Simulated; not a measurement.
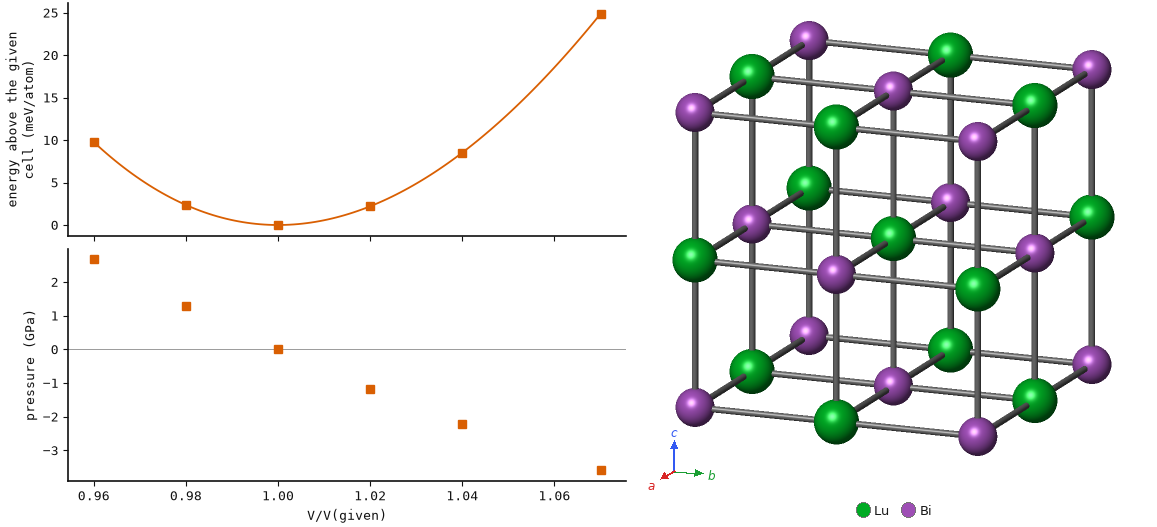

The figure shows the energy above the given cell and pressure against V/V(given) for LuBi, space group Fm-3m (No. 225) (cell built by us, not taken from a database). The conventional cell is drawn beside the plot.

Structure:
```yaml
crystal:
  lattice:
    - [0.00000, 3.10145, 3.10145]
    - [3.10145, 0.00000, 3.10145]
    - [3.10145, 3.10145, 0.00000]
  atoms:
    - { symbol: Lu, position: [0.50000, 0.50000, 0.50000] }
    - { symbol: Bi, position: [0.00000, 0.00000, 0.00000] }
```

Method: plane-wave density functional theory, PAW datasets, Gaussian smearing 0.05 eV: equation of state, the given cell scaled in volume with shape and atoms relaxed at each volume (as far as symmetry leaves them free); third-order Birch-Murnaghan fit. Level: r2SCAN, no spin polarisation.

- PAW set: soft_2
- wave cutoff: 500 eV
- k mesh: 10×10×10

V(given) is 29.83 Å³/atom.

> Give the fitted equation-of-state parameters.

A third-order Birch–Murnaghan fit gives V0 = 29.83 Å³/atom, B0 = 61.2 GPa and B′ = 4.1.

> How does the pressure vary with V/V(given)?

It falls from 2.674 GPa at V/V(given) 0.96 to −3.596 GPa at 1.07, and changes sign near 1.00.

The computed values:

```
V/V(given)  energy above the given cell (meV/atom)  pressure (GPa)
      0.96                                    9.77           2.674
      0.98                                    2.37           1.280
      1.00                                    0.00          -0.001
      1.02                                    2.21          -1.164
      1.04                                    8.53          -2.215
      1.07                                   24.87          -3.596
```

Time and hardware: 6 of the runs behind this (r2SCAN single point; inputs of 2 atoms) took 5.4 to 25 s of wall time each (median 6.4 s), on 2 threads of Arm Neoverse V1. Launch command: `dft run input.yaml --threads 2 --pin off --max-ram 2662MiB --backend cpu --events-out ev --progress --plain --runs-dir out`. The hosts were shared with other jobs. The program was a development build.
